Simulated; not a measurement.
# Te8Mo4HF (slab): what the fields show

Input

```
accuracy: low
crystal:
  lattice:
    - [7.1, 0.0, 0.0]
    - [-3.55, 6.14878, 0.0]
    - [0.0, 0.0, 14.15]
  atoms:
    - { symbol: Mo, position: [0.0, 0.0, 0.1819788] }
    - { symbol: Te, position: [0.3333333, 0.1666667, 0.2932862] }
    - { symbol: Te, position: [0.3333333, 0.1666667, 0.0706714] }
    - { symbol: Mo, position: [0.0, 0.5, 0.1819788] }
    - { symbol: Te, position: [0.3333333, 0.6666667, 0.2932862] }
    - { symbol: Te, position: [0.3333333, 0.6666667, 0.0706714] }
    - { symbol: Mo, position: [0.5, 0.0, 0.1819788] }
    - { symbol: Te, position: [0.8333333, 0.1666667, 0.2932862] }
    - { symbol: Te, position: [0.8333333, 0.1666667, 0.0706714] }
    - { symbol: Mo, position: [0.5, 0.5, 0.1819788] }
    - { symbol: Te, position: [0.8333333, 0.6666667, 0.2932862] }
    - { symbol: Te, position: [0.8333333, 0.6666667, 0.0706714] }
    - { symbol: F, position: [0.5782348, 0.1747615, 0.4515901] }
    - { symbol: H, position: [0.6299983, 0.0896348, 0.4798587] }
basis:
  ecutwfc: 420.0
kpoints:
  mp_grid: { grid: [2, 2, 1] }
hamiltonian:
  xc: pbe
  dispersion: d3bj
scf:
  occupations: { method: fermi_dirac, width: 0.02 }
  lower_state_search: "off"
relax:
  f_tol: 0.08
  max_steps: 25
  adjacent_minimum: "off"
output:
  write_density: true
  write_potential: true
  elf: true
  volumetric_format: npy
```

Command:

```sh
dft run input.yaml --threads 2 --pin off --max-ram 5120MiB --backend cpu --events-out ev --progress --plain --runs-dir out
```

The fields are those of the relaxed geometry.

Computed without spin polarisation.

Computed with an electronic-structure code, DFT PBE-D3(BJ), scalar-relativistic, plane waves, PAW.

The density is the valence pseudo-density of a PAW calculation; it isn't the true density close to the nuclei.

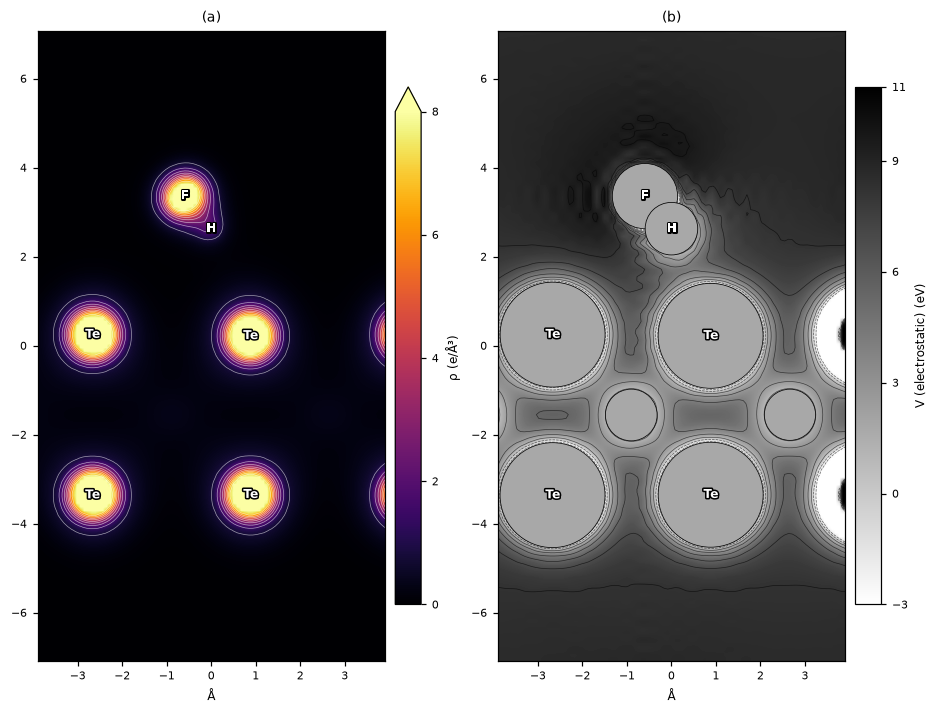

Figure 1. (a) valence charge density (pseudo); (b) electrostatic potential energy of an electron on the (010) plane of the calculation cell, a cut from vacuum to vacuum. Grey discs cover the atomic cores in the potential map.

Interpret the plot.

Answer. The plane passes through Te, F and H nuclei.
F–H (0.94 Å): ρ at the midpoint is about 4.5 e/Å³.
The density dies away to nearly zero in the vacuum.

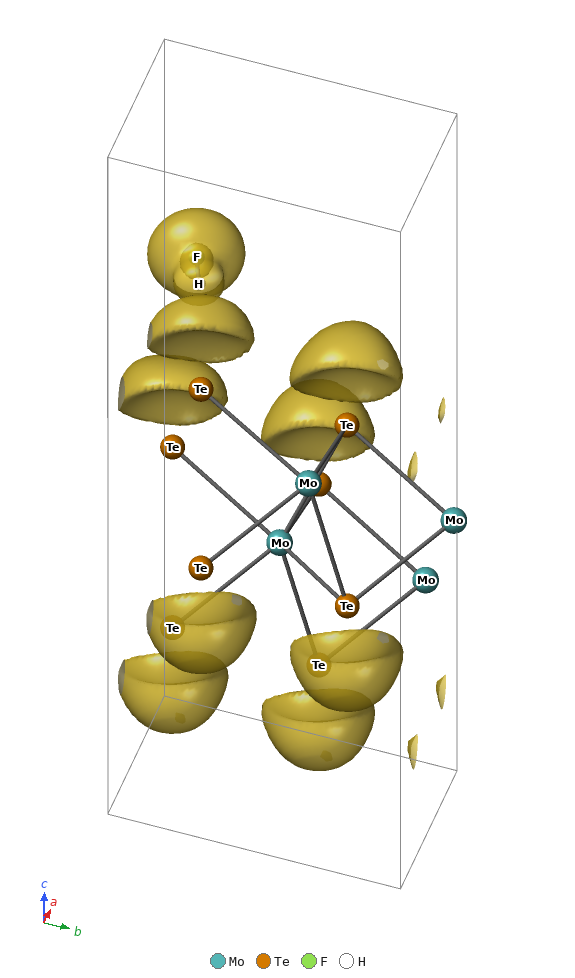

Figure 2. Isosurface of the ELF at 0.7 (yellow), seen at an oblique angle. Only the valence region is drawn (cores and ρ < 0.01 e/Å³ removed). Sticks mark near contacts.

Identify the bonds, lone pairs and shells in this picture.

Answer. At this value the surface marks out eight lobes on Te, pointing away from the bonds (lone pairs) and one joined region spread over several atoms (F, H), in which their bonds and any lone pairs are merged, counted in one cell of 14 atoms. Counts are for one cell; the picture repeats the cell along the surface. Profiles from the grid: F–H (0.94 Å): the ELF climbs to about 0.95 towards the hydrogen, as it does in any bond to H: an ordinary covalent bond to hydrogen. Te–Mo (2.72 Å): the ELF is about 0.55 at the midpoint.

Does the calculation give a band gap?

Answer. It is gapped, with a Kohn–Sham gap of 1.7 eV on the k-point mesh, an upper bound to the gap of this method.

The PBE-D3(BJ) relaxation behind this (14 atoms in its input) took 96 s of wall time on 2 threads of Arm Neoverse V1, with a peak memory of 1.1 GiB. The host was shared, and the program was a development build.
